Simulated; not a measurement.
Given this structure, the end point of a relaxation with DFT, PBEsol, plane waves (420 eV) with PAW, scalar-relativistic; the starting structure was generated, so it need not be a known form of this composition, written in its standard cell:

```cif
data_structure
_symmetry_space_group_name_H-M 'P6_3/mmc'
_symmetry_Int_Tables_number 194
_cell_length_a 2.8633
_cell_length_b 2.8633
_cell_length_c 5.1028
_cell_angle_alpha 90.000
_cell_angle_beta 90.000
_cell_angle_gamma 120.000
_cell_volume 36.23
loop_
_atom_site_label
_atom_site_type_symbol
_atom_site_symmetry_multiplicity
_atom_site_Wyckoff_symbol
_atom_site_fract_x
_atom_site_fract_y
_atom_site_fract_z
_atom_site_occupancy
Ta1 Ta 2 c 0.33333 0.66667 0.25000 1
```

Predict the [211] zone-axis pattern (120 kV, kinematic, B = 0.5 Å²).

Answer. The spots form a centred rectangular net with both shortest vectors at d = 2.23 Å, 77.7° apart. They are 0 1 -1 and -1 1 1. The pattern has symmetry 2mm. A glide plane extinguishes reflections such as 1 1 -3, 2 -1 -3.

Strongest reflections with d > 0.80 Å, one of each family (|F|² from tabulated Gaussian fits of the electron scattering factors, times a small damping for the curvature of the Ewald sphere):

```
    hkl  d (Å)  I (strongest = 100)
1 -1 -1  2.230                  100
 1 -2 0  1.432                   57
 1 0 -2  1.778                   22
2 -3 -1  0.922                   14
2 -2 -2  1.115                    8
 2 0 -4  0.889                    4
```

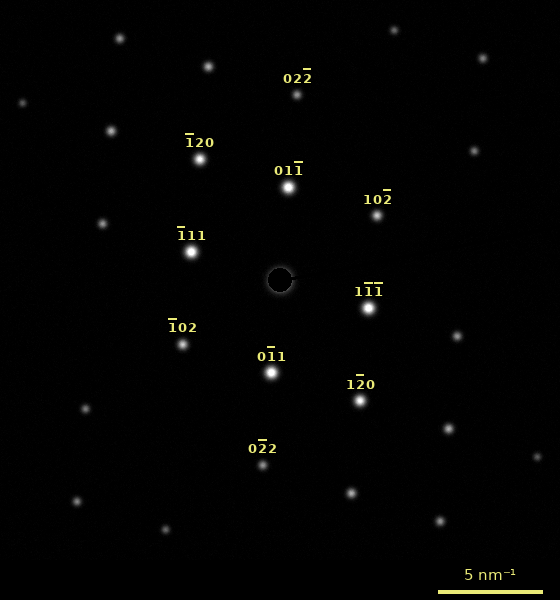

Calculated pattern, seen from the source side with [211] pointing towards the source.

The PBEsol relaxation behind this (2 atoms in its input) took 9.8 s of wall time on 2 threads (processor not recorded). The program was a development build.
